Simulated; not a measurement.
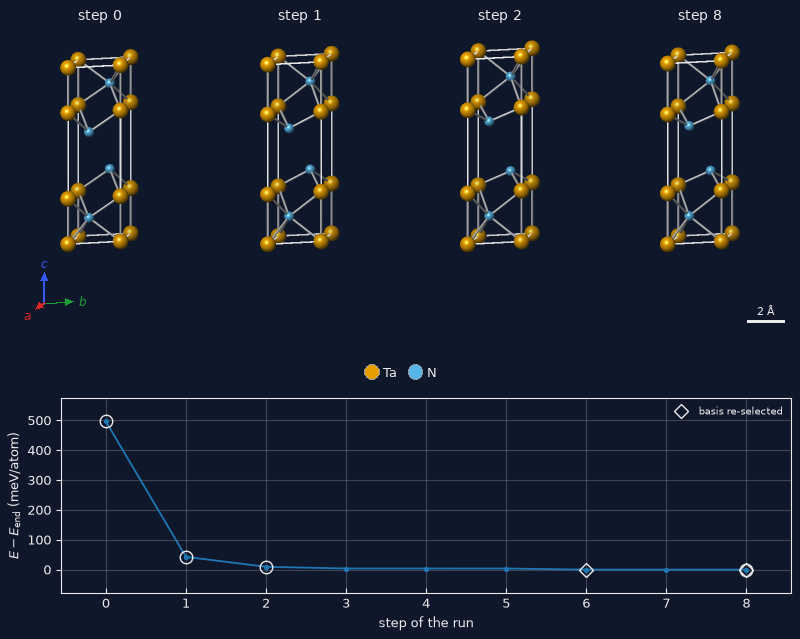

Frames of a relaxation of a crystal of Ta3N4 (a generated structure, set up in P-3m1) (coarse preliminary run), marked on the history of the run. The picture is a ball-and-stick view of the cell of the calculation, seen slightly off an axis.

These are results of DFT PBE+D3(BJ), scalar-relativistic, plane waves, PAW, not measurements.

Input
```yaml
crystal:
  lattice:
    - [3.0315, 0.0, 0.0]
    - [-1.51575, 2.62535601, 0.0]
    - [0.0, 0.0, 9.72806991]
  atoms:
    - { symbol: Ta, position: [0.0, 0.0, 0.0] }
    - { symbol: Ta, position: [0.0, 0.0, 0.25671423] }
    - { symbol: Ta, position: [0.0, 0.0, 0.74328577] }
    - { symbol: "N", position: [0.33333333, 0.66666667, 0.87164288] }
    - { symbol: "N", position: [0.66666667, 0.33333333, 0.12835712] }
    - { symbol: "N", position: [0.33333333, 0.66666667, 0.38507135] }
    - { symbol: "N", position: [0.66666667, 0.33333333, 0.61492865] }
basis:
  ecutwfc: 420
kpoints:
  mp_grid: { grid: [6, 6, 2] }
hamiltonian:
  xc: pbe
  dispersion: d3bj
scf:
  occupations: { method: gaussian, width: 0.1 }
  lower_state_search: "off"
output:
  forces: true
  stress: true
  eigenvalues: true
relax:
  adjacent_minimum: "off"
  f_tol: 0.04
  max_steps: 70
  cell: { stress_tol: 0.4 }
```

Launched with:
```bash
dft run input.yaml --threads 1 --pin off --max-ram 2560MiB --backend cpu --events-out ev --progress --plain --runs-dir out
```

Describe the path.

Answer. Over 6 accepted moves (8 points after the start) the energy falls by 496 meV per atom. The largest force component goes from 9.9 to 0.0091 eV/Å. The pressure goes from 18.72 to 0.05 GPa. The SCF was repeated twice at an unchanged geometry on a basis and grid sized afresh for the cell, which shifted the energy by 3.7 meV per atom at most. The largest moves relative to the cell, 0.25 Å, are those of Ta2 and Ta3. Ta2 goes along +c. Largest moves by element: Ta 0.25 Å, N 0.19 Å. The drawn cell changes as follows: a = b 3.031 → 3.109 Å (+2.6 %), c 9.728 → 9.976 Å (+2.6 %); the volume changes by +7.9 %. Among the contacts that change: Ta1–Ta2 2.497 → 2.813 Å, Ta2–N6 2.150 → 1.983 Å, Ta2–N5 2.150 → 2.311 Å, Ta1–N4 2.150 → 2.250 Å. Among the angles between lasting bonds that change: Ta2–N6–Ta2 89.7° → 103.2°, Ta3–N4–Ta3 89.7° → 84.5°, Ta1–N4–Ta3 71.0° → 76.1°. The space group stays P-3m1 (No. 164). The run took 46 s on 1 thread of Intel(R) Xeon(R) Processor @ 2.50GHz (Skylake/Cascade Lake), with other jobs on the host, peak memory 0.4 GiB. Energy changes below include the shifts from bases selected anew. From step 0 to 1: Ta atoms move most (0.20 Å), volume +4.9 %, energy −454 meV per atom. From step 1 to 2: N atoms move most (0.20 Å), volume +5.0 %, energy −33.3 meV per atom. From step 2 to 8: N atoms move most (0.11 Å), volume −2.0 %, energy −9.5 meV per atom.

| step | E − E(0), meV/atom | largest force component, eV/Å | pressure, GPa | volume, Å³/atom | note |
| --- | --- | --- | --- | --- | --- |
| 0 | 0.00 | 9.8528 | 18.72 | 11.060 |  |
| 1 | -453.56 | 2.2843 | 1.75 | 11.604 |  |
| 2 | -486.87 | 0.4829 | 1.59 | 12.180 |  |
| 3 | -492.64 | 0.0889 | 1.00 | 11.817 |  |
| 4 | -492.62 | 0.0430 | 0.21 | 11.899 |  |
| 5 | -492.68 | 0.0155 | 0.00 | 11.893 |  |
| 6 | -496.36 | 0.0172 | 0.41 | 11.893 | same geometry, new basis |
| 7 | -496.30 | 0.0091 | 0.05 | 11.932 |  |
| 8 | -496.37 | 0.0091 | 0.05 | 11.932 | same geometry, new basis |
